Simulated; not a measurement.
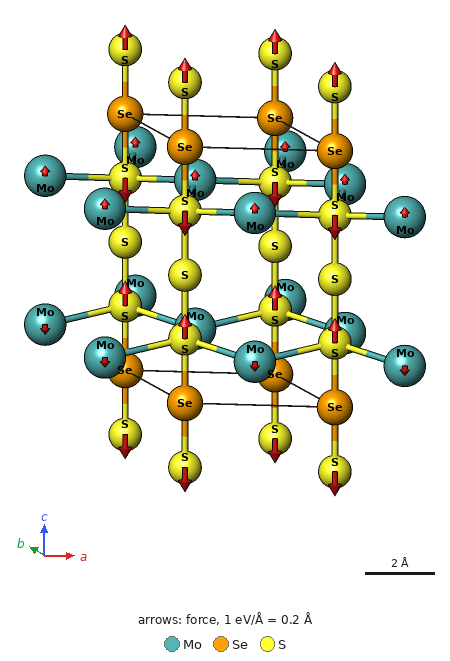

Starting geometry of solid Mo₂SeS₃ (a generated structure, set up in P-6m2) (coarse preliminary run) with the computed forces as red arrows. Style: ball-and-stick. Shown: the cell of the calculation, slightly off an axis.

The calculation used DFT PBE, scalar-relativistic, plane waves, PAW.

Input
```yaml
crystal:
  lattice:
    - [4.42314408, 0.0, 0.0]
    - [-2.21157204, 3.83055514, 0.0]
    - [0.0, 0.0, 7.73203535]
  atoms:
    - { symbol: Mo, position: [0.33333333, 0.66666667, 0.20961888], spin: 1.0 }
    - { symbol: Mo, position: [0.33333333, 0.66666667, 0.79038112], spin: 1.0 }
    - { symbol: Se, position: [0.0, 0.0, 0.0] }
    - { symbol: S, position: [0.0, 0.0, 0.5] }
    - { symbol: S, position: [0.0, 0.0, 0.25148526] }
    - { symbol: S, position: [0.0, 0.0, 0.74851474] }
basis:
  ecutwfc: 420
kpoints:
  mp_grid: { grid: [6, 6, 2] }
hamiltonian:
  xc: pbe
scf:
  occupations: { method: gaussian, width: 0.1 }
  lower_state_search: "off"
output:
  forces: true
  stress: true
  eigenvalues: true
  populations: true
magnetization:
  spin_polarized: true
relax:
  adjacent_minimum: "off"
  f_tol: 0.04
  max_steps: 70
  cell: { stress_tol: 0.4 }
```

Run as
```bash
dft run input.yaml --threads 1 --pin off --max-ram 2560MiB --backend cpu --events-out ev --progress --plain --runs-dir out
```

### What follows when this structure is relaxed?

It isn't relaxed: the largest force vector, on S atoms, is 3.77 eV/Å. The atoms end up moving mostly along the starting forces (cosine between the two patterns 0.92). After 15 accepted moves (18 points after the start) the energy has fallen by 12.602 eV per cell of the calculation. Largest force component: 3.8 eV/Å at the start, 0.032 eV/Å at the end. The pressure goes from 16.77 to −0.25 GPa. The line search rejected the trial step at point 11 of the run, counted from 0. The SCF was repeated twice at an unchanged geometry on a basis and grid sized afresh for the cell, which shifted the energy by 0.360 eV per cell of the calculation at most. The largest moves relative to the cell, 0.50 Å, are those of Mo1 and Mo2. Mo1 goes along −c. By element the largest moves are Mo 0.50 Å, S 0.48 Å. Se stays in place. The volume changes by −19.4 %, with a = b 4.423 → 3.271 Å (−26.0 %), c 7.732 → 11.398 Å (+47.4 %). Some distances before and after: Se3–S5 1.944 → 3.351 Å, Se3–Se3 4.423 → 3.271 Å, S4–S5 1.922 → 2.348 Å, Mo1–Se3 3.025 → 2.674 Å. Near contacts open: Se3–S5 (1.94 → 3.35 Å), Se3–S6 (1.94 → 3.35 Å). Among the angles between lasting bonds that change: S5–Mo1–S5 118.4° → 86.5°, Mo1–S5–Mo1 118.4° → 86.5°, Mo1–S5–S4 97.2° → 127.7°. The space group stays P-6m2 (No. 187). The program noted that the starting moments weren't kept. The run took 12 min on 1 thread of Arm Neoverse N1, on a shared host, peak memory 0.44 GiB.

Limits of the set-up: the k-point mesh may be coarse for a cell with partly filled bands.
